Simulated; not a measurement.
# TlBiTe$_{2}$: single-point calculation (part 1 of 2)

- system: TlBiTe$_{2}$ (R-3m, 4 atoms in the cell)
- method: DFT, HSE06, plane waves, PAW, no spin polarisation (unnamed code)

The structure was built on a prototype by a generator; it need not be a known phase. The geometry comes from this level: r2SCAN. Figures and captions count atoms from 1; the log counts them from 0 in places.

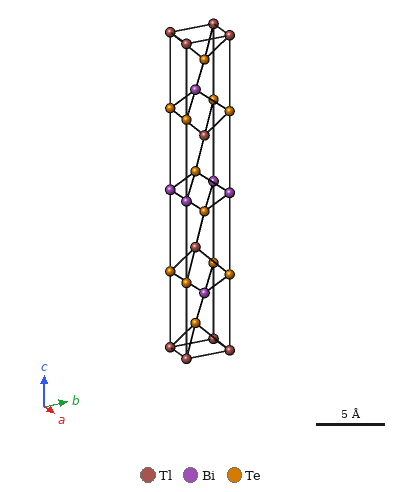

Fig. 1: The input geometry (ball-and-stick view of the cell 3 times as large as that of the calculation, set on its symmetry axes, seen slightly off an axis). Near neighbours in the crystal (not all of them lie inside the picture): Tl has 6 Te at 3.43 Å; Bi has 6 Te at 3.17 Å; Te has 3 Bi at 3.17 Å and 3 Tl at 3.43 Å.

The input
```yaml
crystal:
  lattice:
    - [2.2773087974, 1.3148048472, 7.9396391512]
    - [-2.2773087974, 1.3148048472, 7.9396391512]
    - [0.0, -2.6296096944, 7.9396391512]
  atoms:
    - { symbol: Tl, position: [1.0, 0.0, 0.0] }
    - { symbol: Bi, position: [0.5, 0.5, 0.5] }
    - { symbol: Te, position: [0.2408639345, 0.2408639345, 0.2408639345] }
    - { symbol: Te, position: [0.7591360655, 0.7591360655, 0.7591360655] }
kpoints:
  mp_grid: { grid: [4, 4, 4] }
  band_path:
    path:
      - [0.0, 0.0, 0.0]
      - [0.5, 0.5, 0.5]
      - [0.8150510765, 0.1849489235, 0.5]
      - [0.5, -0.1849489235, 0.1849489235]
      - [0.5, 0.0, 0.0]
      - [0.3424744617, -0.3424744617, 0.0]
      - [0.6575255383, 0.0, 0.3424744617]
      - [0.5, 0.0, 0.5]
      - [0.335938, 0.335938, 0.460938]
    npoints: 1
hamiltonian:
  xc: hse06
scf:
  occupations: { method: fixed }
  n_extra_bands: 5
output:
  forces: true
  stress: true
  eigenvalues: true
  write_density: true
  write_potential: true
  elf: true
  volumetric_format: npy
```

Hardware: 4 threads of Arm Neoverse N1, 60 GiB of memory available, shared host.

Run as:
```bash
dft run input.yaml --threads 4 --pin off --max-ram 3686MiB --backend cpu --events-out ev --progress --plain --runs-dir out
```

The program's output
```
Warning: output.stress: scf.convergence.dr2_threshold = 1e-7 eV (the SCF's general default) is looser than the 4e-10 eV advised for a printed stress (1e-10 eV for each atom of the cell: 4). What an SCF threshold leaves in a stress goes as its square root, and in the free energy as the threshold itself, and one threshold admits the most on a small cell: of the crystals measured, under no hybrid functional and no lock of the moments, on runs that ended without the residual-converged pass, on stresses that held no estimate of that error, the worst erred by over 100 MPa in a component at 1e-7 eV an atom and by under 5 at 1e-10. Set scf.convergence.dr2_threshold to 4e-10 eV or tighter. The threshold is an SCF's pass mark: one that does not reach it within its budget of iterations ends unconverged, or closes short of it on a stop that the run arms, and scf.convergence.dr2_threshold's page says what that costs each kind of run
Warning: output.stress: scf.exx.energy_threshold = 1e-6 eV is looser than the 4e-8 eV advised for a stress under a hybrid functional (1e-8 eV for each atom of the cell: 4). Every SCF of the exchange loop can meet its threshold on dr2 while the loop round them stops early: no threshold on dr2 bounds what that leaves in the stress. Set scf.exx.energy_threshold to 4e-8 eV or tighter. The threshold is the loop's pass mark: a loop that does not reach it within its budget of cycles ends unconverged, and scf.exx.energy_threshold's page has the law
basis.fft_grid_basis auto: the FFT boxes are laid along the combinations [[1, -1, 0], [0, 1, 0], [0, -1, 1]] of the cell's own vectors, 4.555, 8.364 and 4.555 Å long. The dense box has 32×60×32 points. Along the cell's own vectors, as sized, it would have 60×60×60, 3.52 times as many. Of the 12 symmetry operations that the crystal satisfies within crystal.symmetry.tolerance (time reversal apart; of a slab, those that keep its plane) the dense box along the cell's own vectors carries 12, and the one as laid loses 8 of those. basis.fft_grid_basis: typed keeps the cell's own vectors: state it where this run's energies or levels are differenced outside the engine with another run's, or held beside a run that keeps those vectors. Those combinations have planes normal to reciprocal vector 3, as the cell's own vectors have. Each planar average written beside output.write_density, output.write_potential has a row for each plane of the box: 32. The volumetric files lie along those combinations, not along the cell's own vectors: a cube or XSF file states them, and fields.json those of NumPy files.
scf.n_extra_bands = 5 over 30 filled bands (N_el = 60.0): the run solves 35 bands
Engine: dft, aarch64-unknown-linux-gnu
Pseudopotentials: kind: paw
Pseudopotential: Tl, paw, valence charge 13, recommended cutoff 420 eV (normal), Tl.paw
Pseudopotential: Bi, paw, valence charge 15, recommended cutoff 420 eV (normal), Bi.paw
Pseudopotential: Te, paw, valence charge 16, recommended cutoff 420 eV (normal), Te.paw
Functional definition: HSE06
  parameter a = 0.25
  parameter omega = 0.11/bohr
  exchange = pbe_x - a*pbe_x_sr(omega) + a*exact_x_sr(omega)
  correlation = pbe_c
davidson cushion auto → on  (no smearing: the cushion is to keep the highest requested band from converging to the state above it; pin scf.eigensolver.cushion to override)
Crystal: 4 atoms, lattice volume = 142.638 Å³
Basis set: ecut = 420 eV, 2799 PW (Γ), FFT grids on a1−a2, a2, −a2+a3, exchange–correlation on 64×120×64 points (8 copies of the dense FFT grid, shifted against one another)
Bands: 35, of which v1, the nominal top of the filled ones, is band 30 counted from 1 (29 counted from 0)
Symmetry: 12 space group operations
Space group: R-3m (ITA 166), of the structure as read, at distance tolerance 5.2e-5 Å
k-points: 13 of 64
Non-local potential: Tl, projectors of the file, l = 0: 2, l = 1: 2, l = 2: 2, l = 3: 1
Non-local potential: Bi, projectors of the file, l = 0: 2, l = 1: 2, l = 2: 2, l = 3: 2
Non-local potential: Te, projectors of the file, l = 0: 2, l = 1: 2, l = 2: 2, l = 3: 2
PAW form: soft (Blöchl's): semilocal exchange-correlation on the pseudo side does not see the compensation charge
PAW frozen core: Tl, regenerated for the run's functional, and the local potential with it (the file was generated under x = pbe(κ = 0.804, μ = 0.2195149727645171), c = pbe(β = 0.06672455060314922))
PAW frozen core: Bi, regenerated for the run's functional, and the local potential with it (the file was generated under x = pbe(κ = 0.804, μ = 0.2195149727645171), c = pbe(β = 0.06672455060314922))
PAW frozen core: Te, regenerated for the run's functional, and the local potential with it (the file was generated under x = pbe(κ = 0.804, μ = 0.2195149727645171), c = pbe(β = 0.06672455060314922))
PAW one-centre angular grid: Tl, 590 points (default); XC on 64 Gauss nodes
PAW one-centre angular grid: Bi, 590 points (default); XC on 64 Gauss nodes
PAW one-centre angular grid: Te, 590 points (default); XC on 64 Gauss nodes
Initial density: superposition of atomic densities (neutral atoms: chi_scale 0, normalization atom), corrected by the library's trained network
Initial wavefunctions: pseudopotential atomic-orbital guess
Functional: x = pbe(κ = 0.804, μ = 0.2195149727645171), c = pbe(β = 0.06672455060314922), warm-up for x = pbe(κ = 0.804, μ = 0.2195149727645171) + 0.25 (exact − pbe) at short range (hse, ω = 0.20786987370883472 Å⁻¹), c = pbe(β = 0.06672455060314922); HSE06 as pw.x's `hse` composes it (authors' and Libxc's form: `xc: wpbeh`)
SCF iter   1: F=—  HF=-37801.875896 eV  |F-HF|=—  |Δ(HF+E_count)|=         —  Δρ=9.09e-4  dr2=2.65e-3  ethr=1.77e-3  ⟨swp⟩=8.6  Hψ=1861  notcnv=0
preconditioner: auto → none  [insulator: Δε(μ)=0.429 eV  Ē_g=9.724 eV  n_scr=28 (ndim 8)  ℏωp=17.0 eV  f_vac=0.032]
SCF iter   2: F=—  HF=-37801.878132 eV  |F-HF|=—  |Δ(HF+E_count)|=   2.24e-3  Δρ=4.72e-4  dr2=1.29e-3  ethr=4.42e-6  ⟨swp⟩=5.5  Hψ=1721  notcnv=0  defer=2
SCF iter   3: F=—  HF=-37801.877987 eV  |F-HF|=—  |Δ(HF+E_count)|=   1.46e-4  Δρ=2.54e-4  dr2=2.73e-4  ethr=2.16e-6  ⟨swp⟩=3.8  Hψ=1140  notcnv=0
iter 4 solved again at ethr=3.41e-8 eV; its pass at ethr=4.55e-7 eV (dr2=2.05e-5 eV) is discarded
SCF iter   4: F=—  HF=-37801.878018 eV  |F-HF|=—  |Δ(HF+E_count)|=   3.14e-5  Δρ=1.46e-4  dr2=2.09e-5  ethr=3.41e-8  ⟨swp⟩=2.9  Hψ=2119  notcnv=0
SCF iter   5: F=-37801.878071 eV  HF=-37801.878067 eV  |F-HF|=4.36e-6  |Δ(HF+E_count)|=   4.86e-5  Δρ=4.10e-5  dr2=1.47e-6  ethr=3.41e-8  ⟨swp⟩=3.5  Hψ=1206  notcnv=0
SCF 1 stopped early in 5 iterations: F = -37801.878071 eV  dr2 = 1.47e-6
  greatest PAW one-centre occupation: 0.998 electrons in one spin orbital (limit 2), on the Te atom at site 3 (counted from 0), in its partial waves of l = 2
Initial density: handed on by an earlier stage of this run
Initial wavefunctions: those handed on with the density
Functional: x = pbe(κ = 0.804, μ = 0.2195149727645171) + 0.25 (exact − pbe) at short range (hse, ω = 0.20786987370883472 Å⁻¹), c = pbe(β = 0.06672455060314922); HSE06 as pw.x's `hse` composes it (authors' and Libxc's form: `xc: wpbeh`)
Exchange kernel: α = 0.2500, screened, ω = 0.2079 Å⁻¹, Wigner–Seitz truncation, v(0) = 1043.1138 eV·Å³, q-mesh 4×4×4, nearest image of the exchange supercell L = 18.22 Å, pair-density grid 27×54×27, without the augmentation charges, whose exchange is taken in its separable form by FFT convolution over the k-point mesh (the finest that the files' search goes to), smooth part of the exact exchange by density-matrix convolution
Frozen-core exchange: fock
SCF iter   1: F=—  HF=-37817.957945 eV  |F-HF|=—  |Δ(HF+E_count)|=         —  Δρ=4.42e-3  dr2=3.17e-2  ethr=2.44e-8  ⟨swp⟩=10.8  Hψ=3043  notcnv=0
preconditioner: auto → none  [insulator: Δε(μ)=0.764 eV  Ē_g=11.114 eV  n_scr=28 (ndim 8)  ℏωp=17.0 eV  f_vac=0.032]
SCF iter   2: F=—  HF=-37817.950909 eV  |F-HF|=—  |Δ(HF+E_count)|=   7.04e-3  Δρ=1.64e-3  dr2=1.27e-2  ethr=2.44e-8  ⟨swp⟩=7.3  Hψ=2514  notcnv=0
SCF iter   3: F=—  HF=-37817.949792 eV  |F-HF|=—  |Δ(HF+E_count)|=   1.12e-3  Δρ=1.05e-3  dr2=6.56e-3  ethr=2.44e-8  ⟨swp⟩=7.4  Hψ=2335  notcnv=0
SCF iter   4: F=—  HF=-37817.959763 eV  |F-HF|=—  |Δ(HF+E_count)|=   9.97e-3  Δρ=9.81e-4  dr2=1.89e-3  ethr=2.44e-8  ⟨swp⟩=7.2  Hψ=2203  notcnv=0  defer=4
SCF iter   5: F=—  HF=-37817.959341 eV  |F-HF|=—  |Δ(HF+E_count)|=   4.22e-4  Δρ=2.92e-4  dr2=1.40e-4  ethr=2.44e-8  ⟨swp⟩=5.0  Hψ=1888  notcnv=0
SCF iter   6: F=—  HF=-37817.959638 eV  |F-HF|=—  |Δ(HF+E_count)|=   2.97e-4  Δρ=1.16e-4  dr2=7.88e-5  ethr=2.44e-8  ⟨swp⟩=5.0  Hψ=1669  notcnv=0
SCF iter   7: F=-37817.959621 eV  HF=-37817.959621 eV  |F-HF|=2.16e-7  |Δ(HF+E_count)|=   1.76e-5  Δρ=1.79e-5  dr2=1.16e-6  ethr=2.44e-8  ⟨swp⟩=4.1  Hψ=1250  notcnv=0
SCF 2 stopped early in 7 iterations: F = -37817.959621 eV  dr2 = 1.16e-6
  Residual-converged pass: ⟨swp⟩=4.7  Hψ=1647  notcnv=0  max |occ|·‖R‖ = 6.5e-6 eV (tolerance 6.7e-6 eV)  dr2=1.17e-6  dr2_onsite=5.43e-8  max |Δocc| = 0.0e0
hybrid outer 1: dexx = +1.234e-2 eV, tail = 1.11e-4 eV
Exchange kernel: α = 0.2500, screened, ω = 0.2079 Å⁻¹, Wigner–Seitz truncation, v(0) = 1043.1138 eV·Å³, q-mesh 4×4×4, nearest image of the exchange supercell L = 18.22 Å, pair-density grid 27×54×27, without the augmentation charges, whose exchange is taken in its separable form by FFT convolution over the k-point mesh (the finest that the files' search goes to), smooth part of the exact exchange by density-matrix convolution
Frozen-core exchange: fock
SCF iter   1: F=—  HF=-37817.959370 eV  |F-HF|=—  |Δ(HF+E_count)|=         —  Δρ=3.64e-5  dr2=2.65e-6  ethr=9.25e-7  ⟨swp⟩=2.4  Hψ=1006  notcnv=0
preconditioner: auto → none  [insulator: Δε(μ)=0.758 eV  Ē_g=11.075 eV  n_scr=28 (ndim 8)  ℏωp=17.0 eV  f_vac=0.032]
SCF iter   2: F=—  HF=-37817.959370 eV  |F-HF|=—  |Δ(HF+E_count)|=   7.58e-8  Δρ=1.31e-5  dr2=2.13e-7  ethr=4.24e-9  ⟨swp⟩=4.3  Hψ=1573  notcnv=0
SCF iter   3: F=—  HF=-37817.959371 eV  |F-HF|=—  |Δ(HF+E_count)|=   5.61e-7  Δρ=5.67e-6  dr2=4.64e-8  ethr=2.10e-10  ⟨swp⟩=4.9  Hψ=1431  notcnv=0  defer=2
SCF iter   4: F=—  HF=-37817.959371 eV  |F-HF|=—  |Δ(HF+E_count)|=   9.58e-9  Δρ=1.37e-6  dr2=1.86e-9  ethr=6.75e-11  ⟨swp⟩=3.0  Hψ=1107  notcnv=0
SCF iter   5: F=-37817.959371 eV  HF=-37817.959371 eV  |F-HF|=2.76e-10  |Δ(HF+E_count)|=   5.89e-9  Δρ=5.22e-7  dr2=5.33e-10  ethr=1.79e-12  ⟨swp⟩=5.8  Hψ=1724  notcnv=0  defer=4
SCF 3 converged in 5 iterations: F = -37817.959371 eV  dr2 = 5.33e-10
  Residual-converged pass: ⟨swp⟩=3.0  Hψ=998  notcnv=0  max |occ|·‖R‖ = 6.2e-7 eV (tolerance 6.3e-7 eV)  dr2=5.34e-10  dr2_onsite=2.06e-11  max |Δocc| = 0.0e0
```

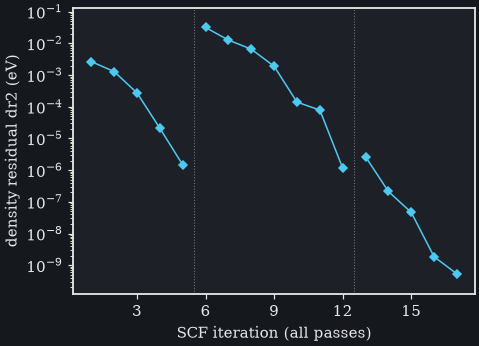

Fig. 2: Convergence of the self-consistent field: density residual dr2 against the SCF iteration. The run starts with a semilocal functional; after that each stretch between dotted lines is one SCF of the hybrid functional between two exact rebuilds of the exchange operator by the outer loop. Early passes are stopped at a loose threshold. The passes take 5, 7 and 5 iterations.

```
hybrid outer 2: dexx = +6.480e-7 eV, tail = 1.15e-8 eV, Δε = 2.09e-3 eV (about 4.53e-5 eV left of the loop's levels), ΔF = 1.96e-3 eV/Å (tail 4.19e-4)
NSCF: frozen V_eff on 9 k-points
hybrid SCF converged: 2 outer / 12 inner (+5 warm-up), last move |dexx| = 6.48e-7 eV, tail = 1.15e-8 eV
Stability not checked: this state was not tested for a lower state beside it, because the functional holds exact exchange (a hybrid, or Hartree-Fock), whose exchange loop this test does not read (fock_operator; see scf.lower_state_search)
Free energy (F): -37817.959371 eV
Frozen-core exchange: fock
Harris-Foulkes:  -37817.959371 eV  (|F-HF|=2.76e-10)
Internal energy: -37817.959371 eV  (E = F + TS)
E sigma→0 (E₀):  -37817.959371 eV
Fermi energy:    7.748982 eV
--- Per-component energies (eV) ---
  E_band       = -795.870547
  E_kinetic    = 992.584190
  E_local      = -5340.734559  (includes V_loc(G=0)·N_el)
  E_nonlocal   = 256.869361
  E_hartree    = 2612.279039
  E_xc         = -505.662908
  E_vxc        = -396.066702  (∫ρ·V_xc dr)
  E_exx        = -152.860095  (= α·E_x^exact, valence–valence)
  E_paw        = -30141.099021  (= ΣΔE_a)
  E_vpaw       = -1227.360323  (= ΣTr[D̂ρ^β])
  E_aug_tail   = -0.000783  (compensation charges beyond the density's cutoff)
  E_ewald      = -5539.628557
  E_core_change = 0.293962  (= ΣΔE_core)
  E_smearing   = -0.000000  (= −TS)
  E_closure    = -0.000000  (closes the sum)
  Σ components = -37817.959371   (vs F -37817.959371, Δ=-7.28e-12)
--- Forces (eV/Å), atoms counted from 1 ---
  atom   1  Tl     0.00000000    -0.00000000     0.00000000
  atom   2  Bi     0.00000000     0.00000000     0.00000000
  atom   3  Te     0.00000000    -0.00000000    -0.12391159
  atom   4  Te     0.00000000     0.00000000     0.12391159
  max |Σ_I F_I| component: 2.78e-17 eV/Å
--- Stress (GPa, compression-positive) ---
       -0.482802       0.000000       0.000000
        0.000000      -0.482802      -0.000000
        0.000000      -0.000000      -0.529117
  P = ⅓ Tr σ = -0.4982 GPa (-4.982 kbar)
--- Band table (eV; the first three rows and the last of 13) ---
  k-point 0: bands = ["-31.0095", "-31.0095", "-31.0093", "-31.0093", "-31.0032", "-31.0032", "-31.0025", "-31.0025", "-31.0010", "-31.0008", "-17.4298", "-17.4298", "-17.4105", "-17.4101", "-17.4101", "-6.2032", "-4.7621", "-4.7621", "-4.7210", "-4.7174", "-4.7174", "-3.9992", "-1.9041", "2.2570", "5.8189", "5.8189", "5.8457", "6.6702", "6.6702", "7.7490", "8.5073", "9.2985", "9.2985", "12.8412", "13.0793"]
```

Time and hardware: the HSE06 single point behind this (4 atoms in its input) took 3.8 min on 4 threads of Arm Neoverse N1. The machine was shared, so the time is rough. The unnamed code was a development build.
